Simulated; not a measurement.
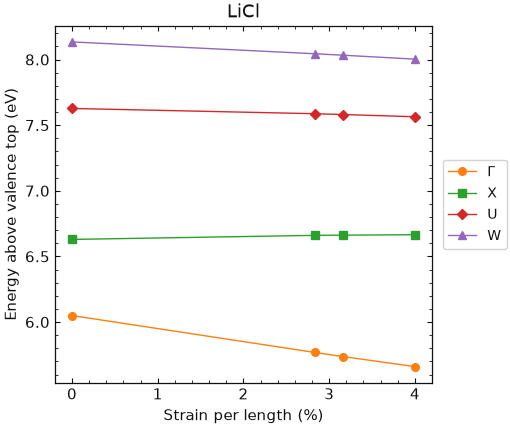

Lowest conduction level at each named k point, counted from the valence-band top at Γ. The names follow the standardised cell of this lattice; in reduced coordinates of the cell that was run, X is (−0.5, −0.5, 0), U is (−0.375, −0.375, 0.25) and W is (−0.5, −0.25, 0.25).

System: zincblende LiCl, space group F-43m (No. 216), 2 atoms in the primitive cell, relaxed with r2SCAN; unstrained, cubic a = 5.466 Å. All lengths are scaled by the strain listed; symmetry fixes the atoms. Points keep the names and reduced coordinates of the unstrained primitive cell. Computed with an electronic-structure code: PBE, built-in PAW set, no spin polarisation, no spin-orbit coupling, 8×8×8 k mesh, 420 eV cutoff.

Question: How does each level move from 0 % to +4 %?

Answer: Γ falls by 0.39 eV, X rises by 0.04 eV, U falls by 0.07 eV and W falls by 0.13 eV.

Question: Which of these conduction levels is lowest, and does that change?

Answer: The lowest is the one at Γ, over the whole range, so among these points the gap stays direct.

Question: How fast do the levels move with strain?

Answer: Straight lines through the points have slopes of −98 at Γ, +9 at X, −15 at U and −33 at W (meV for each 1 % of strain).

The values:
| strain | Γ (eV) | X (eV) | U (eV) | W (eV) |
| --- | --- | --- | --- | --- |
| 0 % | 6.05 | 6.63 | 7.63 | 8.13 |
| +2.83 % | 5.77 | 6.66 | 7.59 | 8.04 |
| +3.16 % | 5.74 | 6.66 | 7.58 | 8.03 |
| +4 % | 5.66 | 6.67 | 7.56 | 8.00 |

LDA, GGA and most meta-GGA functionals understate gaps. The usual form of LiCl is rocksalt.

Run times: 4 timed runs behind this (PBE single point; inputs of 2 atoms) took 0.39 to 1.8 s of wall time each, on 2 to 4 threads of Arm Neoverse N1 or Intel Xeon 6975P-C (Granite Rapids), where recorded. Launch command of the longest: `dft run input.yaml --threads 2 --pin off --max-ram 2211MiB --backend cpu --events-out ev --progress --plain --runs-dir out`. Some hosts were shared with other jobs. The program was a development build.
